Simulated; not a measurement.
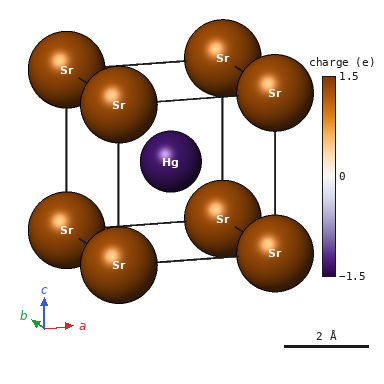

This spheres-only model is shown slightly off an axis. The simulation cell is outlined; an atom on or near a face, edge or corner is repeated at each equivalent position. The atoms of this SrHg cell are coloured by their Bader charge.

Results below were computed with DFT r2SCAN, scalar-relativistic, plane waves, PAW; the settings were a kinetic-energy cutoff of 500 eV, the zone sampled with 8×8×8 points, Gaussian smearing of 0.05 eV, no spin polarisation.

Q: Describe the charge distribution among the elements.

A: Most positive: Sr; most negative: Hg. Charges: about Sr +1.3 e; Hg -1.3 e.

The structure was taken from a structure type known for this compound. Earlier steps of the study may have refined or changed the cell and positions. The program was used for an electronic-structure calculation on it.

Timing: the r2SCAN single point behind this (2 atoms in its input) took 8.6 s on 2 threads (processor not recorded). The program was a development build.
